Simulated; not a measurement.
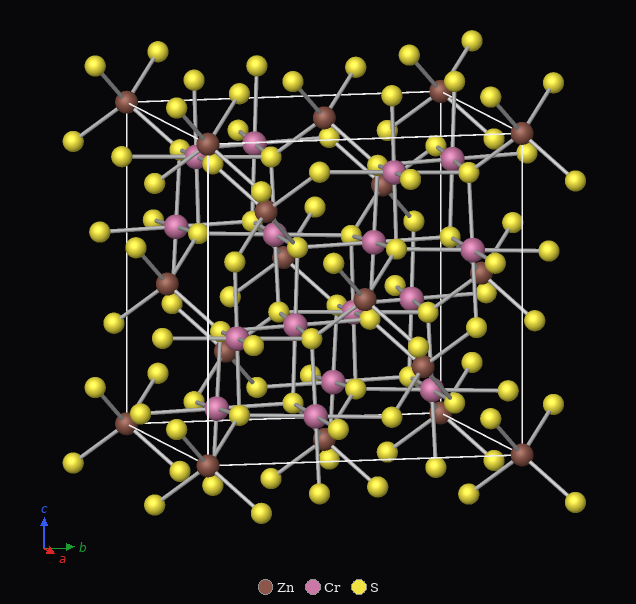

A ball-and-stick picture of a crystal structure, seen slightly off an axis. Atoms at the boundary of the conventional unit cell (the box) are drawn once for each face, edge or corner they touch. A few atoms beyond the faces are included. Cell: a = 10.01 Å, b = 10.01 Å, c = 10.01 Å, α = 90.00°, β = 90.00°, γ = 90.00°.

The model is a generated cell, made by putting these elements into a known structure type (the compound may or may not exist in this form); its atoms and cell weren't optimised. It was run through an electronic-structure code as a DFT input.

**Describe the crystal.**

The structure is one of ZnCr2S4. The lattice is face-centred cubic and the space group Fd-3m (No. 227). Prototype: spinel. With Z = 8, the cell contains 8 Zn, 16 Cr, 32 S. Each Zn atom is coordinated by four S in a tetrahedral arrangement at about 2.3 Å. Each Cr atom is coordinated by six S in a distorted octahedral arrangement at about 2.4 Å. About every S there are three Cr and one Zn (about 2.4 Å to Cr, 2.3 Å to Zn). The bonds build a three-dimensional framework.

Theory: DFT, PAW plane waves, r2SCAN. Numerical settings: a cutoff energy of 500 eV, k-points about 0.18 Å⁻¹ apart, Fermi-Dirac smearing of 0.1 eV, no spin polarisation (a spin-restricted run, not always the ground state).

**How large a gap does the method give, if there is one?**

No gap: in this calculation bands cross the Fermi level.

**State the Bader charges by element.**

Zn +0.95 e; Cr +1.35 e; S -0.91 e.

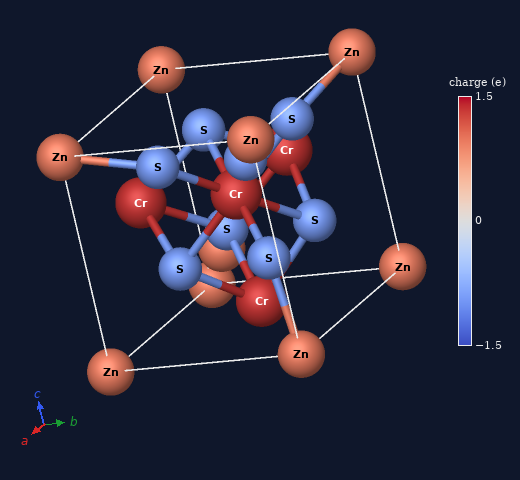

The atoms coloured by those charges. The run's cell of 14 atoms is drawn, so axes and origin can differ from the first picture.

**Is this an equilibrium geometry for the method given?**

No. The largest force is 0.19 eV/Å, on S. The pressure is -7.6 GPa, so the cell would contract.

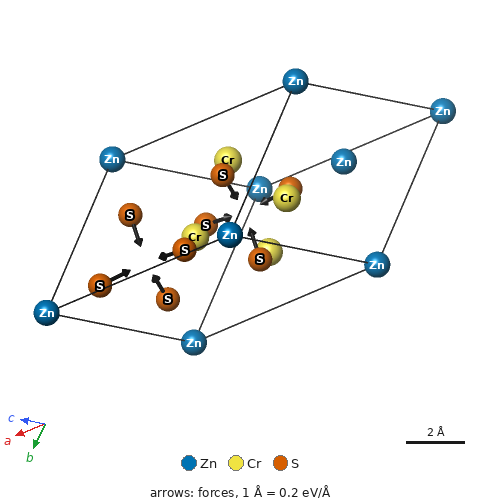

The forces as arrows. The run's cell of 14 atoms is drawn, so axes and origin can differ from the first picture.

Timing: the run behind this (14 atoms in its input) took 3.8 min of wall time on one thread (processor not recorded). The program was a development build.
